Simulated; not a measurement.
CCl$_{2}$F$_{2}$

Input

```
crystal:
  lattice:
    - [-1.6130838859, 1.6130838859, 5.9603392211]
    - [1.6130838859, -1.6130838859, 5.9603392211]
    - [1.6130838859, 1.6130838859, -5.9603392211]
  atoms:
    - { symbol: C, position: [0.0, 0.0, 0.0] }
    - { symbol: Cl, position: [0.59865071, 0.59865071, 0.0] }
    - { symbol: Cl, position: [0.40134929, 0.40134929, 0.0] }
    - { symbol: F, position: [0.75, 0.25, 0.5] }
    - { symbol: F, position: [0.25, 0.75, 0.5] }
kpoints:
  mp_grid: { grid: [10, 10, 10] }
hamiltonian:
  xc: r2scan
  dispersion: rvv10
scf:
  occupations: { method: fermi_dirac, width: 0.03 }
relax:
  f_tol: 0.01
  cell: {}
  max_steps: 120
output:
  write_density: true
  write_potential: true
  elf: true
  volumetric_format: npy
```

Command:

```sh
dft run input.yaml --threads 2 --pin off --max-ram 2211MiB --backend cpu --events-out ev --progress --plain --runs-dir out
```

Below, planes, directions and counts refer to the conventional cell (a = 3.27 Å, b = 3.27 Å, c = 11.97 Å, α = 90.00°, β = 90.00°, γ = 90.00°).

The fields are those of the run's last geometry, not of the input's.

Space group I4/mmm; a cell that goes back to a database of computed crystals (as listed there, or changed since), not necessarily the ambient phase; started from the CaSi2Ni2-139 prototype, which need not be the ambient phase.

All numbers below come from DFT, r2SCAN+rVV10, plane waves, PAW.

What can the converged valence pseudo-density and electron localisation function tell about the bonding?

Answer. Cl–Cl (2.38 Å): the density is about 0.5 e/Å³ at the midpoint; the ELF peaks at about 0.75 in the valence shell of Cl, 0.7 Å from its nucleus, and drops to about 0.40 between the two atoms.
Cl–F (2.43 Å): the density is about 0.25 e/Å³ at the midpoint; the ELF peaks at about 0.85 in the valence shell of Cl, 0.7 Å from its nucleus, and drops to about 0.10 between the two atoms.

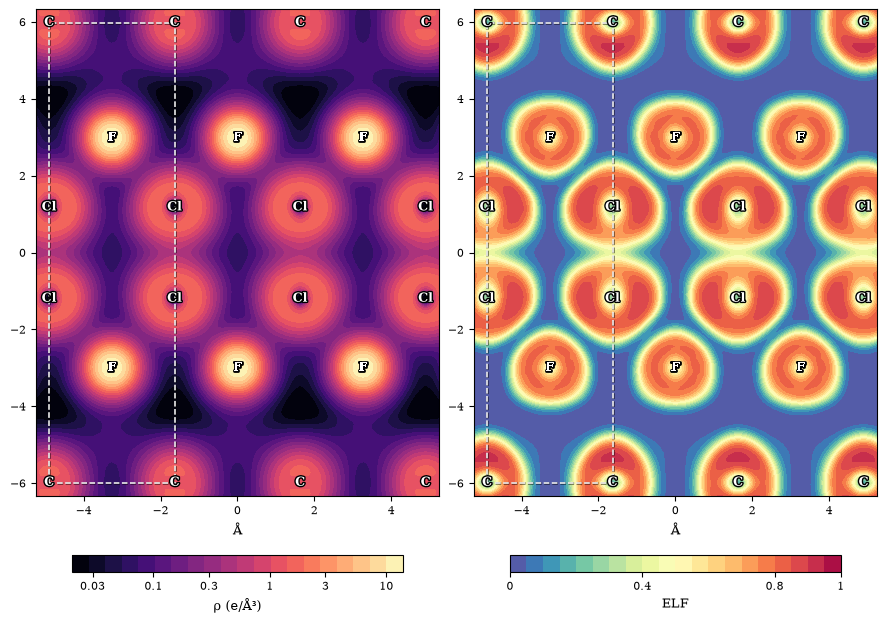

Computed valence pseudo-density and electron localisation function on the (010) plane of the conventional cell, in this order. 

The density is the valence pseudo-density of a PAW calculation; it isn't the true density close to the nuclei.

Run time: the r2SCAN+rVV10 relaxation behind this (5 atoms in its input) took 2 min on 2 threads of Arm Neoverse V1, with a peak memory of 0.73 GiB. The host was shared, so the time is rough. The program was a development build.
